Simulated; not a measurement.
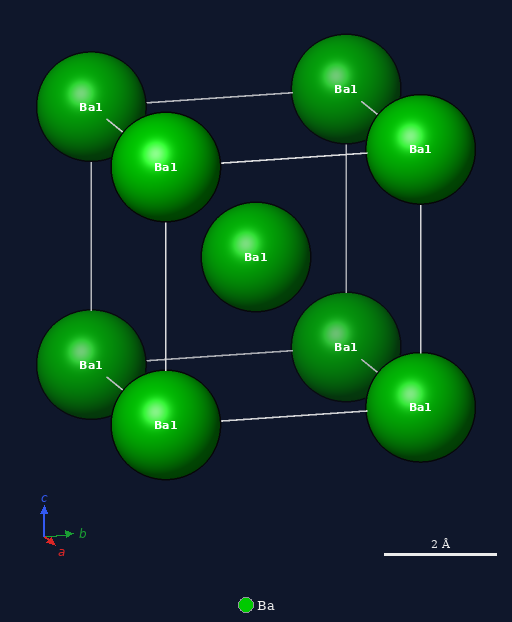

**Figure 1.** The structure as given in the input (spheres-only view of the cell 2 times as large as that of the calculation, set on its symmetry axes, seen slightly off an axis; atoms are numbered from 1 in the order of the input). An atom can appear more than once, as a periodic image.

# Mending a single-point calculation on Ba

System: Ba (1 atom in the cell).
Method of the first run: DFT, LDA, all-electron datasets made for the crystal.

Text and figures count atoms from 1; the logs count them from 0 in places.

### The input, the first run
```yaml
crystal:
  lattice:
    - [-2.3789389852, 2.3789389852, 2.3789389852]
    - [2.3789389852, -2.3789389852, 2.3789389852]
    - [2.3789389852, 2.3789389852, -2.3789389852]
  atoms:
    - { symbol: Ba, position: [0.0, 0.0, 0.0] }
  symmetry: { detect: false }
kpoints:
  mp_grid: { grid: [11, 11, 11] }
scf:
  occupations: { method: fermi_dirac, width: 0.05 }
hamiltonian:
  xc: lda
  pseudopotentials: { kind: all_electron, datasets: crystal }
output:
  forces: true
  stress: true
  eigenvalues: true
basis:
  xc_grid: 3
accuracy: high
```

Launched with:
```bash
dft run input.yaml --threads 1 --pin off --max-ram 2048MiB --backend cpu --events-out ev --progress --plain --runs-dir out
```

Hardware: 1 thread of Arm Neoverse V2, 112 GiB of memory available, shared host.

### Output (the first run)
```
Error: hamiltonian.pseudopotentials.datasets: crystal, beside a feature not held to (accuracy, as the run sets its own cutoffs) — the datasets of this kind: all_electron run are made for its crystal, and no such run has been held to what stands beside, or a reason given rules it out; change each as told or leave it out, or set another kind (and leave the keys of all_electron out)
```

Question: What went wrong, and how is the input to be mended?

Answer: Settings chosen away from the usual ones: basis.xc_grid = 3, accuracy = "high", crystal.symmetry = {"detect": false}. The program refused the input: “hamiltonian.pseudopotentials.datasets: crystal, beside a feature not held to (accuracy, as the run sets its own cutoffs) — the datasets of this kind: all_electron run are made for its crystal, and no such run has been held to what stands beside, or a reason given rules it out …”

A run of the same system that converges differs from this input as follows (lines with − go, lines with + come):
```diff
-  symmetry: { detect: false }
-basis:
-  xc_grid: 3
-accuracy: high
```

### Output, shortened to warnings, some set-up lines, iterations and results (the second run)
```
Basis set: ecut = 220 eV, 381 PW (Γ)
Symmetry: 48 space group operations
k-points: 56 of 1331
Initial density: superposition of atomic densities (neutral atoms: chi_scale 0, normalization atom)
[...]
SCF iter   1: F=—  HF=-221202.519569 eV  |F-HF|=—  |Δ(HF+E_count)|=         —  Δρ=5.59e-3  dr2=1.42e-2  ethr=1.45e-4  ⟨swp⟩=8.0  Hψ=4788  notcnv=0
SCF iter   2: F=—  HF=-221202.512628 eV  |F-HF|=—  |Δ(HF+E_count)|=   6.94e-3  Δρ=2.43e-3  dr2=2.51e-3  ethr=1.42e-4  ⟨swp⟩=2.4  Hψ=974  notcnv=0  defer=1
SCF iter   3: F=—  HF=-221202.510751 eV  |F-HF|=—  |Δ(HF+E_count)|=   1.88e-3  Δρ=2.48e-4  dr2=1.21e-5  ethr=2.71e-7  ⟨swp⟩=4.3  Hψ=2794  notcnv=0
SCF iter   4: F=—  HF=-221202.510681 eV  |F-HF|=—  |Δ(HF+E_count)|=   6.96e-5  Δρ=5.74e-5  dr2=6.69e-7  ethr=1.21e-7  ⟨swp⟩=2.0  Hψ=801  notcnv=0
SCF iter   5: F=-221202.510674 eV  HF=-221202.510674 eV  |F-HF|=1.34e-8  |Δ(HF+E_count)|=   6.87e-6  Δρ=7.86e-6  dr2=1.98e-8  ethr=6.69e-9  ⟨swp⟩=3.9  Hψ=1009  notcnv=0
SCF 1 converged in 5 iterations: F = -221202.510675 eV  dr2 = 1.98e-8
  Residual-converged pass: ⟨swp⟩=6.2  Hψ=1823  notcnv=0  max |occ|·‖R‖ = 3.7e-6 eV (tolerance 3.7e-6 eV)  dr2=2.40e-8  dr2_onsite=2.12e-8  max |Δocc| = 5.6e-9
SCF converged after 5 iterations
Free energy (F): -221202.510675 eV
Harris-Foulkes:  -221202.510675 eV  (|F-HF|=1.34e-8)
Internal energy: -221202.502192 eV  (E = F + TS)
E sigma→0 (E₀):  -221202.506434 eV
Entropy (-TS):   -0.008483 eV (-8.483 meV/atom)
Past the cutoff: the bands carry plane waves up to 1.75 times it, of which those up to 1.5 times it add -0.000257 eV an atom, each by itself; the spheres take 0.000074 eV an atom off the energy for waves past 1.75 times it
By the cutoff:   a pressure is off by up to 0.004 GPa (1.2 times the spheres' own share and the shells' term, over an atom's volume, and 0.004 GPa: a bound that held against runs at twice the plane waves)
Past the cutoffs: a stress includes 0.0000 GPa for waves and charges beyond them, in addition to the slope of what the spheres take
In the spheres:  the bands' charges fall short by 4.1e-7 e at most (sound up to 1e-3)
Fermi energy:    8.988990 eV
--- Per-component energies (eV) ---
  E_band       = -51.072025
  E_kinetic    = 215.171236
  E_local      = -293.924585  (includes V_loc(G=0)·N_el)
  E_nonlocal   = -31.466464
  E_hartree    = 109.675203
  E_xc         = -145.425118
  E_vxc        = -184.227989  (∫ρ·V_xc dr)
  E_paw        = -221582.503042  (= ΣΔE_a)
  E_vpaw       = -1052.647270  (= ΣTr[D̂ρ^β])
  E_ewald      = -550.704241
  E_smearing   = -0.008483  (= −TS)
  E_closure    = 1076.674818  (closes the sum)
  Σ components = -221202.510675   (vs F -221202.510675, Δ=0.00e0)
  The terms above E_closure are by the made datasets' own strengths, without shells solved beside the bands.
--- Forces (eV/Å), atoms counted from 1 ---
  atom   1  Ba    -0.00000000    -0.00000000    -0.00000000
  max |Σ_I F_I| component: 7.45e-33 eV/Å
--- Stress (GPa, compression-positive) ---
       -0.003709      -0.000000      -0.000000
       -0.000000      -0.003709       0.000000
       -0.000000       0.000000      -0.003709
  P = ⅓ Tr σ = -0.0037 GPa (-0.037 kbar)
```

### The two runs side by side

| quantity | the first run | the second run |
| --- | --- | --- |
| outcome | refused | converged |
| free energy per atom (eV) | – | −221202.5107 |
| pressure (GPa) | – | 0.00 |
| volume per atom (Å³) | – | 53.85 |
| largest force (eV/Å) | – | 0.000 |
| SCF iterations | – | 5 |
| irreducible k-points | – | 56 |
| plane waves at Γ | – | 381 |
